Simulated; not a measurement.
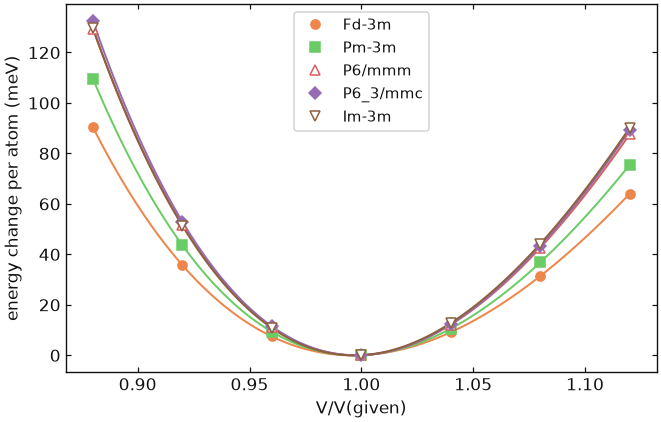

The plot gives the computed energy change per atom against V/V(given), with one curve for each structure, for Ni. Each energy curve has its own zero, so the curves don't rank the structures.

Computed with an electronic-structure code: plane-wave DFT, scalar-relativistic PAW made under PBE with cores redone for the functional, no dispersion; the given relaxed cell is scaled uniformly, energy at zero smearing counts from the unscaled cell, pressure at the given Fermi-Dirac smearing is positive in compression. Level: r2SCAN, no spin polarisation.

```csv
setting,value
wave cutoff,500 eV
smearing width,0.1 eV
```

Settings that differ: Fd-3m: k mesh 12×12×12; Pm-3m: k mesh 15×15×15; P6/mmm: k mesh 10×10×15; P6_3/mmc: k mesh 17×17×5; Im-3m: k mesh 18×18×18; V(given) differs: Fd-3m 15.76 Å³/atom, Pm-3m 12.04 Å³/atom, P6/mmm 10.60 Å³/atom, P6_3/mmc 10.43 Å³/atom, Im-3m 10.47 Å³/atom.

Keep in mind: held non-magnetic: a magnetic state may lie lower.

The computed values:

Fd-3m:
| V/V(given) | energy change per atom (meV) |
| --- | --- |
| 0.88 | 90.35 |
| 0.92 | 35.73 |
| 0.96 | 7.43 |
| 1.00 | 0.00 |
| 1.04 | 9.14 |
| 1.08 | 31.41 |
| 1.12 | 64.05 |

Pm-3m:
| V/V(given) | energy change per atom (meV) |
| --- | --- |
| 0.88 | 110 |
| 0.92 | 44 |
| 0.96 | 9 |
| 1.00 | 0 |
| 1.04 | 11 |
| 1.08 | 37 |
| 1.12 | 76 |

P6/mmm:
| V/V(given) | energy change per atom (meV) |
| --- | --- |
| 0.88 | 129 |
| 0.92 | 52 |
| 0.96 | 11 |
| 1.00 | 0 |
| 1.04 | 12 |
| 1.08 | 43 |
| 1.12 | 88 |

P6_3/mmc:
| V/V(given) | energy change per atom (meV) |
| --- | --- |
| 0.88 | 132 |
| 0.92 | 53 |
| 0.96 | 11 |
| 1.00 | 0 |
| 1.04 | 12 |
| 1.08 | 43 |
| 1.12 | 89 |

Im-3m:
| V/V(given) | energy change per atom (meV) |
| --- | --- |
| 0.88 | 130 |
| 0.92 | 51 |
| 0.96 | 11 |
| 1.00 | 0 |
| 1.04 | 13 |
| 1.08 | 44 |
| 1.12 | 90 |

Timing: 35 timed runs behind this (r2SCAN equation of state) needed 4.5 to 53 s of wall time each (median 9.7 s), on one thread of Intel Xeon Platinum 8259CL (Skylake/Cascade Lake). Launch command: `dft run input.yaml --threads 1 --pin off --max-ram 3584MiB --backend cpu --events-out ev --progress --plain --runs-dir out`. The hosts were shared with other jobs. The program was a development build.
